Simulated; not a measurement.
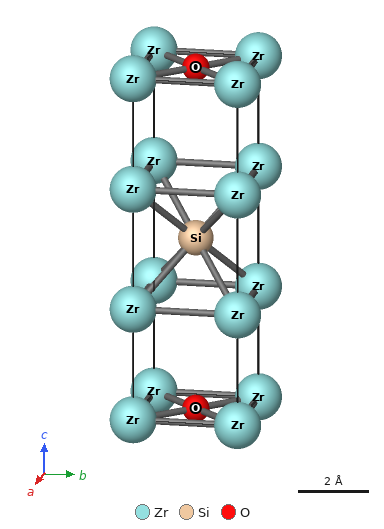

Ball-and-stick representation of a periodic structure, projected slightly off an axis. Thin lines show the conventional unit cell, with boundary atoms drawn in all their periodic places. Cell: a = 3.06 Å, b = 3.06 Å, c = 10.19 Å, α = 90.00°, β = 90.00°, γ = 90.00°.

Its origin is a random cell made by a generator, so it need not be a real form of the compound. Earlier steps of the study may have refined or changed the cell and positions. It went into a calculation with the program.

**Give a description of the structure.**

Formula: Zr$_{3}$SiO. The structure has P4/mmm (No. 123) symmetry and a primitive tetragonal lattice. The cell has 5 atoms, namely 3 Zr, 1 Si, 1 O. Si bonds to eight Zr in a distorted cubic arrangement at about 2.8 Å. Each O atom is coordinated by four Zr in a square planar arrangement at about 2.2 Å. Zr takes two kinds of site: 1a with four Zr and four O (about 3.1 Å to Zr, 2.2 Å to O); 2g with four Zr and four Si (about 3.1 Å to Zr, 2.8 Å to Si). Some metal-metal contacts may not be counted. The contacts within bonding distance build ZrO and Zr2Si layers parallel to (001).

Setup: DFT PBE, scalar-relativistic, plane waves, PAW; wavefunction cutoff 420 eV, a 12×12×4 mesh of k-points, Gaussian smearing of 0.1 eV, no spin polarisation.

**Is it conducting or gapped at this level?**

No gap: in this calculation bands cross the Fermi level.

**What are the atomic charges by Bader's partition?**

Zr +0.59 to +1.41 e; Si -1.15 e; O -1.43 e.

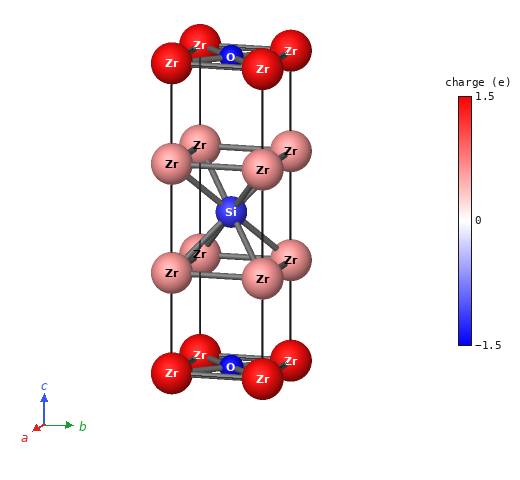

The atoms coloured by those charges. The run's cell of 5 atoms is drawn.

**Do the forces and the stress vanish for this geometry?**

Yes. All forces vanish to within 0.01 eV/Å. The pressure is 0.0 GPa, close to zero.

Cost: the PBE single point behind this (5 atoms in its input) needed 62 s on one thread of Arm Neoverse V1, with a peak memory of 0.54 GiB. The command was `dft run input.yaml --threads 1 --pin off --max-ram 2560MiB --backend cpu --events-out ev --progress --plain --runs-dir out`. The host was shared, so the time is rough. The program was a development build.
